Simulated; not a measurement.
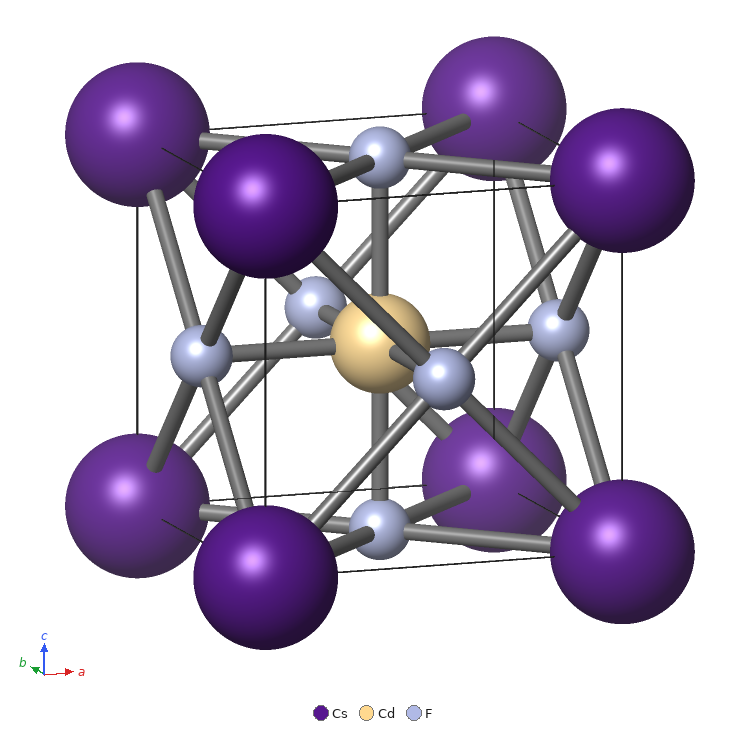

The structure above is drawn in ball-and-stick style and viewed slightly off an axis. The parallelepiped is the conventional unit cell.

CsCdF3, cubic perovskite, space group Pm-3m (No. 221), a = 4.476 Å, b = 4.476 Å, c = 4.476 Å, α = 90.00°, β = 90.00°, γ = 90.00°. The initial geometry was a structure type filled with these elements by a generator (whether the compound takes this form wasn't checked). Earlier steps of the study may have refined or changed the cell and positions. It went into a calculation with the program.

This one geometry was computed with an electronic-structure code (DFT, plane waves, PAW) at six levels of theory: LC-wPBE, HSE06, dielectric-dependent PBE0 (fraction 1/eps_inf of PBE), PBE0, PBE with spin-orbit coupling and PBE. It was relaxed beforehand with r2SCAN.

Q: Which level gives the highest pressure at this volume, and what does that say about its equilibrium volume?

A: Highest: PBE with spin-orbit coupling (3.1 GPa) and PBE (3.1 GPa), which points to the largest equilibrium volume. Lowest, with the smallest volume: LC-wPBE (0.6 GPa) and dielectric-dependent PBE0 (fraction 1/eps_inf of PBE) (0.1 GPa). Levels within 0.5 GPa of each other can't be told apart.

Q: How does the band gap change with the level of theory?

A: PBE with spin-orbit coupling: a gap of 3.38 eV, indirect; PBE: a gap of 3.39 eV, indirect; HSE06: a gap of 5.42 eV, indirect; PBE0: a gap of 6.16 eV, indirect; dielectric-dependent PBE0 (fraction 1/eps_inf of PBE): a gap of 7.63 eV, indirect; LC-wPBE: a gap of 11.00 eV, indirect.

Q: Collect the results in a table.

A:
| level | cutoff (eV) | k-mesh of the run's cell | gap (eV) | pressure (GPa) |
| --- | --- | --- | --- | --- |
| LC-wPBE | 420 | 4×4×4 | 11.00 | 0.6 |
| HSE06 | 420 | 4×4×4 | 5.42 | 1.2 |
| dielectric-dependent PBE0 (fraction 1/eps_inf of PBE) | 420 | 4×4×4 | 7.63 | 0.1 |
| PBE0 | 420 | 4×4×4 | 6.16 | 1.1 |
| PBE with spin-orbit coupling | 420 | 6×6×6 | 3.38 | 3.1 |
| PBE | 420 | 6×6×6 | 3.39 | 3.1 |

Gaps are taken on the k-mesh or band path of each run.

Timing: 6 timed runs behind this (inputs of 5 atoms) needed 2.7 to 65 s of wall time each (median 43 s), on 4 threads of Intel Xeon at 2.7 GHz. For example: PBE band structure, 2.7 s; LC-wPBE single point, 32 s; HSE06 single point, 54 s; PBE0 single point, 57 s. Launch command: `dft run input.yaml --threads 4 --pin off --max-ram 7372MiB --backend cpu --events-out ev --progress --plain --runs-dir out`. Each time covers all that its run computed. The hosts were shared, so the times are rough. The program was a development build.
